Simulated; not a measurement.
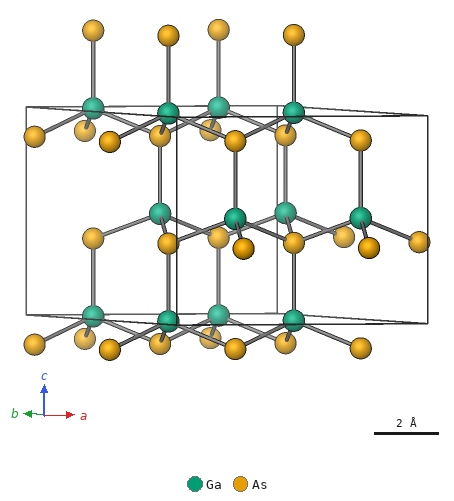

Starting frame of a dynamics run of a 16-atom cell of GaAs (built on the wurtzite type). Style: ball-and-stick. Shown: the simulation cell, from a free direction. Bonds to atoms that aren't drawn are left out.

Method: DFT, r2SCAN, plane waves, PAW.

The input:
```yaml
crystal:
  lattice:
    - [7.9887848656, 0.0, 0.0]
    - [-3.9943924328, 6.918490639, 0.0]
    - [0.0, 0.0, 6.5845663545]
  atoms:
    - { symbol: Ga, position: [0.1666666667, 0.3333333333, 0.0005888397] }
    - { symbol: Ga, position: [0.3333333333, 0.1666666667, 0.5005888397] }
    - { symbol: As, position: [0.1666666667, 0.3333333333, 0.3744111603] }
    - { symbol: As, position: [0.3333333333, 0.1666666667, 0.8744111603] }
    - { symbol: Ga, position: [0.1666666667, 0.8333333333, 0.0005888397] }
    - { symbol: Ga, position: [0.3333333333, 0.6666666667, 0.5005888397] }
    - { symbol: As, position: [0.1666666667, 0.8333333333, 0.3744111603] }
    - { symbol: As, position: [0.3333333333, 0.6666666667, 0.8744111603] }
    - { symbol: Ga, position: [0.6666666667, 0.3333333333, 0.0005888397] }
    - { symbol: Ga, position: [0.8333333333, 0.1666666667, 0.5005888397] }
    - { symbol: As, position: [0.6666666667, 0.3333333333, 0.3744111603] }
    - { symbol: As, position: [0.8333333333, 0.1666666667, 0.8744111603] }
    - { symbol: Ga, position: [0.6666666667, 0.8333333333, 0.0005888397] }
    - { symbol: Ga, position: [0.8333333333, 0.6666666667, 0.5005888397] }
    - { symbol: As, position: [0.6666666667, 0.8333333333, 0.3744111603] }
    - { symbol: As, position: [0.8333333333, 0.6666666667, 0.8744111603] }
kpoints:
  mp_grid: { grid: [3, 3, 2] }
hamiltonian:
  xc: r2scan
scf:
  occupations: { method: fermi_dirac, width: 0.02 }
md:
  ensemble: nve
  temperature: 200
  timestep: 1.5
  n_steps: 20
  initial_velocities: maxwell_boltzmann
  seed: 891
```

Run as
```bash
dft run input.yaml --threads 4 --pin off --max-ram 3686MiB --backend cpu --events-out ev --progress --plain --runs-dir out
```

### What does the trajectory do?

Over the second half the temperature averages 106 K (spread ±25 K). The potential energy still changes at the end, so equilibrium isn't shown. The potential energy in the second half lies on average 11.5 meV per atom above the first frame. In the second half of the run the atoms are, in the root-mean-square, this far from where they began (common drift taken out): As 0.05 Å, Ga 0.05 Å. The run lasts only 30 fs, too short to tell vibration from diffusion. The total energy stays between 0 and 0.017 meV per atom of its start. A straight-line fit has a slope that amounts to +0.019 meV per atom over 30 fs (0.1 % of the mean kinetic energy), and the ripple about it is under 0.1 % of the kinetic energy's fluctuation. With a drift under 2 % and a ripple under 7 %, the integration is accurate.

Along the run:

| time (fs) | potential energy (meV/atom) | T (K) |
| --- | --- | --- |
| 0.0 | 0.0 | 200 |
| 3.0 | 0.3 | 198 |
| 6.0 | 1.2 | 190 |
| 9.0 | 2.5 | 179 |
| 12.0 | 4.3 | 165 |
| 15.0 | 6.3 | 148 |
| 18.0 | 8.5 | 130 |
| 21.0 | 10.7 | 112 |
| 24.0 | 12.7 | 95 |
| 27.0 | 14.4 | 81 |
| 30.0 | 15.8 | 70 |

The paths of the atoms, magnified 5 times:

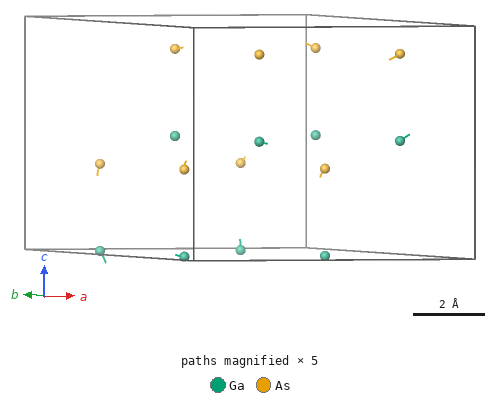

Cost: 7.1 min on 4 threads of Intel(R) Xeon(R) Platinum 8259CL CPU @ 2.50GHz (Skylake/Cascade Lake), on a shared host, peak memory 2.5 GiB.
